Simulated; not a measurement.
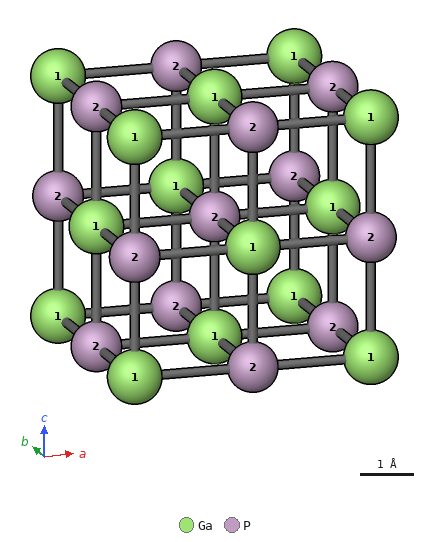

The structure as given in the input (ball-and-stick view of the cell 4 times as large as that of the calculation, set on its symmetry axes, seen slightly off an axis; atoms are numbered from 1 in the order of the input). Near neighbours in the crystal (not all of them lie inside the picture): Ga has 6 P at 2.38 Å; P has 6 Ga at 2.38 Å.

Geometry relaxation, with input and output: GaP

- system: GaP (Fm-3m, 2 atoms in the cell)
- method: DFT, PBE, PAW with the program's default frozen-core files, scalar-relativistic, no spin polarisation

The structure was built on a prototype by a generator; it need not be a known phase. Its volume is 0.78 times that of the source entry. It belongs to a series of runs on one base structure; here: rocksalt relaxed under pressure, PAW files. Figures and captions count atoms from 1; the log counts them from 0 in places.

The input
```yaml
crystal:
  lattice:
    - [0.0, 2.3752419394, 2.3752419394]
    - [2.3752419394, 0.0, 2.3752419394]
    - [2.3752419394, 2.3752419394, 0.0]
  atoms:
    - { symbol: Ga, position: [0.0, 0.0, 0.0] }
    - { symbol: P, position: [0.5, 0.5, 0.5] }
kpoints:
  mp_grid: { grid: [15, 15, 15] }
scf:
  occupations: { method: fermi_dirac, width: 0.1 }
hamiltonian:
  xc: pbe
  pseudopotentials: { kind: paw }
output:
  forces: true
  stress: true
  eigenvalues: true
  write_density: true
  write_potential: true
  elf: true
  volumetric_format: npy
relax:
  f_tol: 0.005
  max_steps: 40
  cell: { p_target: 38.0, stress_tol: 0.03 }
```

Run on 1 thread of Intel Xeon (Granite Rapids), 64 GiB of memory available, shared host.

Run as:
```bash
dft run input.yaml --threads 1 --pin off --max-ram 3584MiB --backend cpu --events-out ev --progress --plain --runs-dir out
```

Output
```
Engine: dft, x86_64-unknown-linux-gnu
Pseudopotentials: kind: paw
Pseudopotential: Ga, paw, valence charge 13, recommended cutoff 420 eV (normal), Ga.paw
Pseudopotential: P, paw, valence charge 5, recommended cutoff 420 eV (normal), P.paw
Functional definition: PBE
  parameter kappa = 0.804
  parameter beta = 0.06672455060314922
  exchange = pbe_x(kappa = kappa, mu = beta*pi^2/3)
  correlation = pbe_c(beta = beta)
Crystal: 2 atoms, lattice volume = 26.801 Å³
Basis set: ecut = 420 eV, 531 PW (Γ), exchange–correlation on 48×48×48 points (8 copies of the dense FFT grid, shifted against one another)
Bands: 13, of which v1, the nominal top of the filled ones, is band 9 counted from 1 (8 counted from 0)
Symmetry: 48 space group operations
Space group: Fm-3m (ITA 225), of the structure as read, at distance tolerance 3.0e-5 Å
k-points: 120 of 3375
Non-local potential: Ga, projectors of the file, l = 0: 2, l = 1: 2, l = 2: 3, l = 3: 1
Non-local potential: P, projectors of the file, l = 0: 2, l = 1: 2, l = 2: 2
PAW form: soft (Blöchl's): semilocal exchange-correlation on the pseudo side does not see the compensation charge
PAW one-centre angular grid: Ga, 590 points (default); XC on 64 Gauss nodes
PAW one-centre angular grid: P, 110 points (default); XC on 64 Gauss nodes
Initial density: superposition of atomic densities (neutral atoms: chi_scale 0, normalization atom), corrected by the library's trained network
Initial wavefunctions: pseudopotential atomic-orbital guess
Functional: x = pbe(κ = 0.804, μ = 0.2195149727645171), c = pbe(β = 0.06672455060314922)
SCF iter   1: F=—  HF=-4538.043751 eV  |F-HF|=—  |Δ(HF+E_count)|=         —  Δρ=4.68e-3  dr2=3.08e-3  ethr=1.77e-3  ⟨swp⟩=5.8  Hψ=9651  notcnv=0
preconditioner: auto → none  [metal: Δε(μ)=0.030 eV  Ē_g=16.883 eV  σ=0.100 eV  W_gap=0.08  n_scr=8 (ndim 8)  ℏωp=30.4 eV  f_vac=0.000  D(μ)=0.86/eV (n_scr^D=8)  sad-step TF]
SCF iter   2: F=—  HF=-4538.043087 eV  |F-HF|=—  |Δ(HF+E_count)|=   6.64e-4  Δρ=2.88e-3  dr2=1.23e-3  ethr=1.71e-5  ⟨swp⟩=1.8  Hψ=2754  notcnv=0
SCF iter   3: F=—  HF=-4538.042810 eV  |F-HF|=—  |Δ(HF+E_count)|=   2.77e-4  Δρ=1.01e-3  dr2=1.08e-4  ethr=6.81e-6  ⟨swp⟩=2.2  Hψ=2587  notcnv=0
SCF iter   4: F=—  HF=-4538.042772 eV  |F-HF|=—  |Δ(HF+E_count)|=   3.80e-5  Δρ=2.56e-4  dr2=9.61e-6  ethr=5.97e-7  ⟨swp⟩=2.2  Hψ=2474  notcnv=0
SCF iter   5: F=—  HF=-4538.042772 eV  |F-HF|=—  |Δ(HF+E_count)|=   2.01e-7  Δρ=4.77e-5  dr2=3.14e-7  ethr=5.34e-8  ⟨swp⟩=2.0  Hψ=2023  notcnv=0
SCF iter   6: F=-4538.042772 eV  HF=-4538.042772 eV  |F-HF|=1.14e-8  |Δ(HF+E_count)|=   4.10e-7  Δρ=1.31e-5  dr2=2.09e-8  ethr=5.56e-10  ⟨swp⟩=9.6  Hψ=11134  notcnv=0
SCF 1 converged in 6 iterations: F = -4538.042772 eV  dr2 = 2.09e-8
  greatest PAW one-centre occupation: 0.994 electrons in one spin orbital (limit 2), on the Ga atom at site 0 (counted from 0), in its partial waves of l = 2
relax step   1: F+E_penalty+E_count = -4538.04277242 eV  Δ(F+E_penalty+E_count) = +0.000e0 eV  max|allowed force component| = 2.120e-30 eV/Å  Δτ_max = 0.0000 Å  P = +38.264 GPa  Ω = 26.801 Å³  (6 SCF iters, dr2 threshold 1.00e-7 eV, accepted)
Crystal: 2 atoms, lattice volume = 26.830 Å³
Initial density: handed on by an earlier stage of this run
Initial wavefunctions: those handed on with the density
iter 1 solved again at ethr=6.23e-9 eV; its pass at ethr=3.10e-3 eV (dr2=1.12e-6 eV) is discarded
SCF iter   1: F=—  HF=-4538.049626 eV  |F-HF|=—  |Δ(HF+E_count)|=         —  Δρ=7.02e-5  dr2=1.32e-6  ethr=6.23e-9  ⟨swp⟩=2.0  Hψ=10495  notcnv=0
preconditioner: auto → none  [metal: Δε(μ)=0.047 eV  Ē_g=16.886 eV  σ=0.100 eV  W_gap=0.12  n_scr=8 (ndim 8)  ℏωp=30.4 eV  f_vac=0.000  D(μ)=0.86/eV (n_scr^D=8)]
SCF iter   2: F=-4538.049625 eV  HF=-4538.049625 eV  |F-HF|=3.40e-8  |Δ(HF+E_count)|=   1.17e-6  Δρ=2.20e-5  dr2=8.28e-8  ethr=9.66e-10  ⟨swp⟩=7.1  Hψ=11313  notcnv=0
SCF 2 converged in 2 iterations: F = -4538.049625 eV  dr2 = 8.28e-8
relax step   2: F+E_penalty+E_count = -4538.04962465 eV  Δ(F+E_penalty+E_count) = -6.852e-3 eV  max|allowed force component| = 6.442e-30 eV/Å  Δτ_max = 0.0000 Å  P = +38.006 GPa  Ω = 26.830 Å³  energy of the carried Pulay correction = -1.322e-5 eV  (2 SCF iters, dr2 threshold 1.74e-7 eV, accepted)
Initial wavefunctions: pseudopotential atomic-orbital guess (no wavefunctions were taken with the density)
iter 1 solved again at ethr=3.60e-7 eV; its pass at ethr=3.10e-3 eV (dr2=6.49e-5 eV) is discarded
SCF iter   1: F=—  HF=-4538.049648 eV  |F-HF|=—  |Δ(HF+E_count)|=         —  Δρ=2.25e-5  dr2=8.67e-8  ethr=3.60e-7  ⟨swp⟩=2.8  Hψ=13550  notcnv=0
preconditioner: auto → none  [metal: Δε(μ)=0.047 eV  Ē_g=16.885 eV  σ=0.100 eV  W_gap=0.12  n_scr=8 (ndim 8)  ℏωp=30.4 eV  f_vac=0.000  D(μ)=0.86/eV (n_scr^D=8)]
SCF iter   2: F=—  HF=-4538.049647 eV  |F-HF|=—  |Δ(HF+E_count)|=   1.05e-6  Δρ=1.62e-5  dr2=3.89e-8  ethr=4.81e-10  ⟨swp⟩=2.0  Hψ=2675  notcnv=0
SCF iter   3: F=—  HF=-4538.049647 eV  |F-HF|=—  |Δ(HF+E_count)|=   4.16e-9  Δρ=5.18e-6  dr2=5.06e-9  ethr=2.16e-10  ⟨swp⟩=2.2  Hψ=2528  notcnv=0
SCF iter   4: F=—  HF=-4538.049647 eV  |F-HF|=—  |Δ(HF+E_count)|=   1.11e-9  Δρ=4.51e-7  dr2=3.78e-11  ethr=2.81e-11  ⟨swp⟩=2.0  Hψ=2567  notcnv=0
SCF iter   5: F=-4538.049647 eV  HF=-4538.049647 eV  |F-HF|=0.00e0  |Δ(HF+E_count)|=  3.18e-11  Δρ=8.01e-8  dr2=1.26e-12  ethr=1.00e-12  ⟨swp⟩=6.6  Hψ=7929  notcnv=0
SCF 3 converged in 5 iterations: F = -4538.049647 eV  dr2 = 1.26e-12
relax step   3: F+E_penalty+E_count = -4538.04964674 eV  Δ(F+E_penalty+E_count) = -2.210e-5 eV  max|allowed force component| = 3.780e-31 eV/Å  Δτ_max = 0.0000 Å  P = +38.006 GPa  Ω = 26.830 Å³  stress off target by 6.33e-3 GPa  SCF on the basis re-selected at this cell (its energy is not comparable with the rows above)  (5 SCF iters)
```

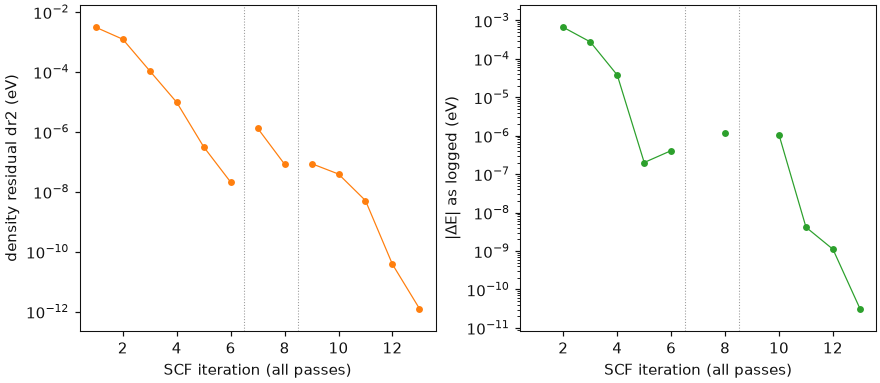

Convergence of the self-consistent field: density residual dr2 and size of the energy change against the SCF iteration. The dotted lines part the SCF passes of the relaxation: geometry steps, rejected trials and re-solves on a re-selected basis. The passes take 6, 2 and 5 iterations.

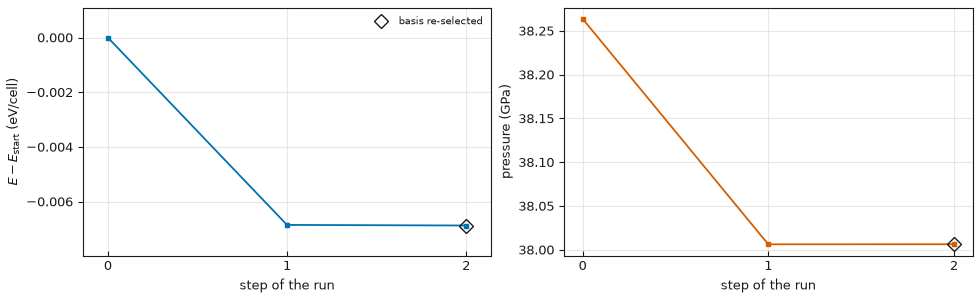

Progress of the relaxation, step by step (the first geometry is step 0 here and step 1 in the log). The energy falls by 6.9 meV per cell of the calculation in 1 geometry step. All forces vanish by symmetry, so only the cell relaxes. Pressure: 38.26 GPa at the start and 38.01 GPa at the end. No atom moves by more than 0.005 Å relative to the cell. The volume changes by +0.1 %, with a = b = c 4.750 → 4.752 Å (0.0 %). The space group stays Fm-3m (No. 225). A last SCF at the same geometry on a re-selected plane-wave basis shifts the energy by next to nothing (0.0 meV per cell of the calculation).

```
basis re-selected at this cell: Δ(F+E_penalty+E_count) = -2.210e-5 eV, ΔP = +0.000 GPa vs the last step (what re-selecting the basis moved, of the pressure what is left beyond the Pulay correction that the steps carried, after the strain that the cell walked since its last selection, with what the two solves' SCF thresholds leave and, on support functions, any second-order correction that the steps lacked; it is no measure of the basis error at this ecutwfc). This SCF's stress stands 6.33e-3 GPa from its target on what of the cell is left free (relax.cell.stress_tol is 3.00e-2 GPa) and its largest allowed force component is 3.78e-31 eV/Å (relax.f_tol is 5.00e-3 eV/Å): within both
SCF converged after 5 iterations
Free energy (F): -4538.049647 eV
Harris-Foulkes:  -4538.049647 eV  (|F-HF|=0.00e0)
Internal energy: -4538.022443 eV  (E = F + TS)
E sigma→0 (E₀):  -4538.036045 eV
Entropy (-TS):   -0.027204 eV (-13.602 meV/atom)
Fermi energy:    13.311893 eV
--- Per-component energies (eV) ---
  E_band       = 39.233911
  E_kinetic    = 194.740564
  E_local      = -1801.989789  (includes V_loc(G=0)·N_el)
  E_nonlocal   = 459.410126
  E_hartree    = 864.155806
  E_xc         = -134.845799
  E_vxc        = -124.478160  (∫ρ·V_xc dr)
  E_paw        = -2557.277392  (= ΣΔE_a)
  E_vpaw       = -416.760326  (= ΣTr[D̂ρ^β])
  E_aug_tail   = -0.000116  (compensation charges beyond the density's cutoff)
  E_ewald      = -1562.215843
  E_smearing   = -0.027204  (= −TS)
  E_closure    = 0.000000  (closes the sum)
  Σ components = -4538.049647   (vs F -4538.049647, Δ=0.00e0)
--- Forces (eV/Å), atoms counted from 1 ---
  atom   1  Ga    -0.00000000     0.00000000     0.00000000
  atom   2  P      0.00000000     0.00000000     0.00000000
  max |Σ_I F_I| component: 3.70e-31 eV/Å
--- Stress (GPa, compression-positive) ---
       38.006334      -0.000000      -0.000000
       -0.000000      38.006334       0.000000
       -0.000000       0.000000      38.006334
  P = ⅓ Tr σ = 38.0063 GPa (380.063 kbar)
--- Band table (eV; the first three rows and the last of 120) ---
  k-point 0: bands = ["-2.2825", "-1.8363", "-1.8363", "-1.7957", "-1.7957", "-1.7957", "13.2322", "13.2322", "13.2322", "17.6507", "20.1286", "20.1286", "20.1286"]
  k-point 1: bands = ["-2.1999", "-1.8390", "-1.8390", "-1.7963", "-1.7922", "-1.7922", "12.5890", "13.2176", "13.2176", "18.0257", "19.9995", "20.2398", "20.2398"]
  k-point 2: bands = ["-1.9641", "-1.8483", "-1.8483", "-1.7868", "-1.7808", "-1.7808", "11.1875", "13.1867", "13.1867", "18.2789", "20.1123", "20.1123", "20.2416"]
  k-point 119: bands = ["-2.1873", "-1.8512", "-1.7898", "-1.7671", "-1.6527", "3.6321", "6.2804", "6.9195", "7.7226", "16.5405", "18.6643", "20.5628", "21.4242"]
--- Relaxed structure (2 steps of the walk, 2 accepted, 1 SCFs on fresh bases) ---
  F+E_penalty+E_count = -4538.04964674 eV   max|allowed force component| = 3.780e-31 eV/Å   (the final SCF, on the basis selected at the relaxed cell)
  cell:  # Å, volume = 26.8300 Å³
    - [-1.0190744065791179e-34, 2.3760937326101246, 2.3760937326101246]
    - [2.3760937326101246, 6.369215041119489e-35, 2.3760937326101246]
    - [2.3760937326101246, 2.3760937326101246, 6.369215041119489e-35]
  atoms:
    - { symbol: Ga, position: [1.0557750939627137e-37, -1.7816204710620792e-37, -1.5176766975714007e-37] }
    - { symbol: P, position: [0.5, 0.5, 0.5] }
```

File rho_z.tsv
```
# z_ang	rho[e/angstrom^3]
# format = dft-planar-average/11
# lattice	-0.000000000	2.376093733	2.376093733
# lattice	2.376093733	0.000000000	2.376093733
# lattice	2.376093733	2.376093733	0.000000000
# sites	2
# site	31	-0.000000000	-0.000000000	-0.000000000
# site	15	2.376093733	2.376093733	2.376093733
0.000000	1.869306e0
0.140013	1.669482e0
0.280025	1.222792e0
0.420038	8.053314e-1
0.560051	5.534886e-1
0.700063	4.430095e-1
0.840076	4.045023e-1
0.980089	3.906548e-1
1.120101	3.808952e-1
1.260114	3.692131e-1
1.400127	3.569040e-1
1.540139	3.476535e-1
1.680152	3.442191e-1
1.820165	3.476535e-1
1.960177	3.569040e-1
2.100190	3.692131e-1
2.240203	3.808952e-1
2.380215	3.906548e-1
2.520228	4.045023e-1
2.660241	4.430095e-1
2.800253	5.534886e-1
2.940266	8.053314e-1
3.080279	1.222792e0
3.220291	1.669482e0
```

File v_z.tsv
```
# z_ang	v_es[eV]	v_tot[eV]
# format = dft-planar-average/11
# xc	pbe
# density_cutoff_ev	1680
# datasets	Ga=:simpson_from_first_knot:soft	P=:simpson_from_first_knot:soft
# lattice	-0.000000000	2.376093733	2.376093733
# lattice	2.376093733	0.000000000	2.376093733
# lattice	2.376093733	2.376093733	0.000000000
# sites	2
# site	31	-0.000000000	-0.000000000	-0.000000000
# site	15	2.376093733	2.376093733	2.376093733
0.000000	6.563003e0	-5.234381e0
0.140013	6.595889e0	-5.191864e0
0.280025	6.685661e0	-5.070260e0
0.420038	6.806057e0	-4.895258e0
0.560051	6.909457e0	-4.714422e0
0.700063	6.851750e0	-4.682220e0
0.840076	6.474700e0	-4.993948e0
0.980089	5.736743e0	-5.715473e0
1.120101	4.695771e0	-6.789557e0
1.260114	3.499956e0	-8.077700e0
1.400127	2.427444e0	-9.284884e0
1.540139	1.727846e0	-1.009675e1
1.680152	1.488085e0	-1.037733e1
1.820165	1.727846e0	-1.009675e1
1.960177	2.427444e0	-9.284884e0
2.100190	3.499956e0	-8.077700e0
2.240203	4.695771e0	-6.789557e0
2.380215	5.736743e0	-5.715473e0
2.520228	6.474700e0	-4.993948e0
2.660241	6.851750e0	-4.682220e0
2.800253	6.909457e0	-4.714422e0
2.940266	6.806057e0	-4.895258e0
3.080279	6.685661e0	-5.070260e0
3.220291	6.595889e0	-5.191864e0
```

Trajectory as extended XYZ (Å, eV, eV/Å), 3 frames, from step=1 to step=3
```
2
Lattice="0.0000 2.3752 2.3752 2.3752 0.0000 2.3752 2.3752 2.3752 0.0000" Properties=species:S:1:pos:R:3:forces:R:3 step=1 energy=-4538.04277 pressure_GPa=38.26
Ga    0.0000    0.0000    0.0000    0.0000   0.0000   0.0000
P     2.3752    2.3752    2.3752    0.0000   0.0000   0.0000
2
Lattice="0.0000 2.3761 2.3761 2.3761 0.0000 2.3761 2.3761 2.3761 0.0000" Properties=species:S:1:pos:R:3:forces:R:3 step=2 energy=-4538.04962 pressure_GPa=38.01
Ga    0.0000    0.0000    0.0000    0.0000   0.0000   0.0000
P     2.3761    2.3761    2.3761    0.0000   0.0000   0.0000
2
Lattice="0.0000 2.3761 2.3761 2.3761 0.0000 2.3761 2.3761 2.3761 0.0000" Properties=species:S:1:pos:R:3:forces:R:3 step=3 energy=-4538.04965 pressure_GPa=38.01
Ga    0.0000    0.0000    0.0000    0.0000   0.0000   0.0000
P     2.3761    2.3761    2.3761    0.0000   0.0000   0.0000
```

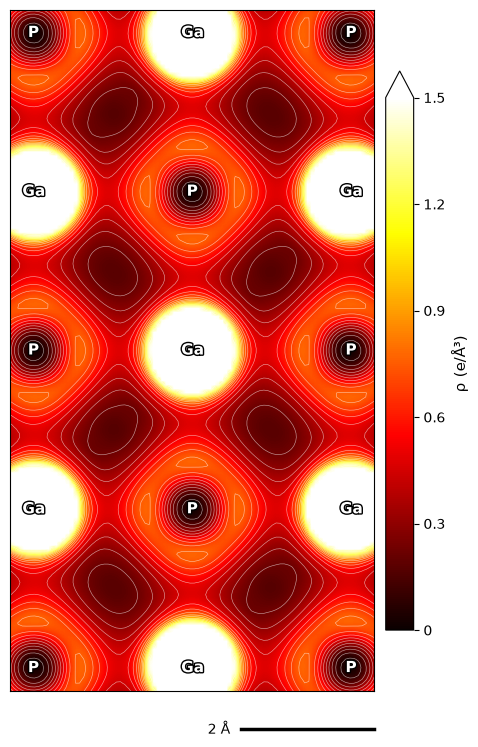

Valence pseudo-density on the (001) plane of the conventional cell. Atoms in the plane: Ga and P. Ga–P (2.38 Å): ρ at the midpoint is about 0.49 e/Å³. Away from the nuclei the density in this plane falls to 0.17 e/Å³ at its lowest. The fields are those of the smooth PAW valence density.

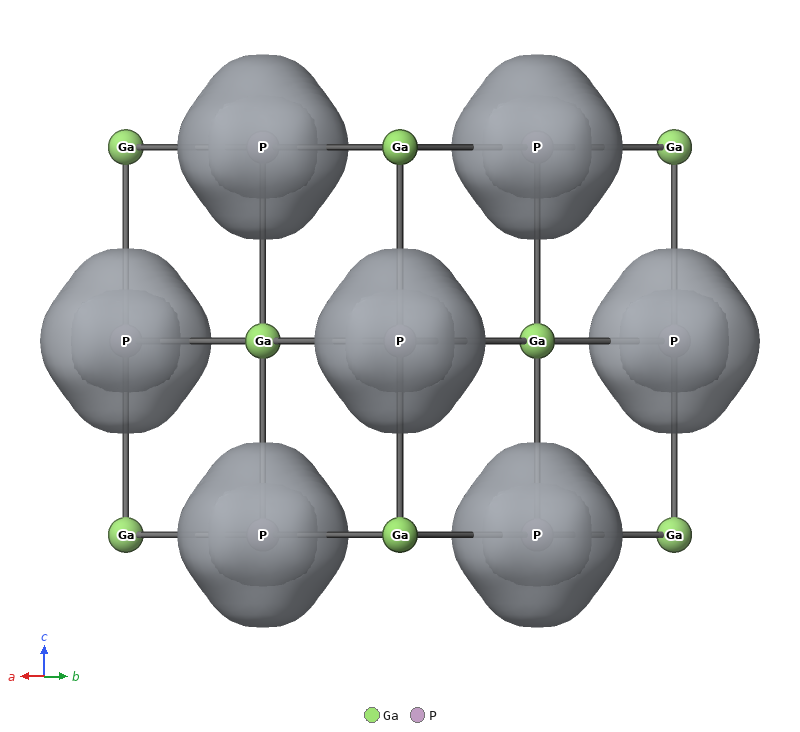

Isosurface of the ELF at 0.7 (grey), seen along [110]. Only the valence region is drawn (cores and ρ < 0.01 e/Å³ removed). Sticks mark near contacts. The outline is the cell set on symmetry axes. Along the contacts the grid gives the following. Ga–P (2.38 Å): the ELF is about 0.65 at the midpoint.

Key numbers

| quantity | value |
| --- | --- |
| outcome | converged |
| space group (tolerance 0.01 Å) | Fm-3m (225) |
| electrons treated | 18 |
| free energy | −4538.0496 eV |
| Fermi energy | 13.312 eV |
| pressure | 38.01 GPa |
| final volume | 26.83 Å³ |
| largest force (length of the vector) at the end | under 0.001 eV/Å |
| final cell | a = 3.360 Å, b = 3.360 Å, c = 3.360 Å, α = 60.00°, β = 60.00°, γ = 60.00° |
| wall time | 4.5 s |
| peak memory | 0.38 GiB |

The cell was relaxed to the target pressure of the input; what is minimised is then the enthalpy E + pV.
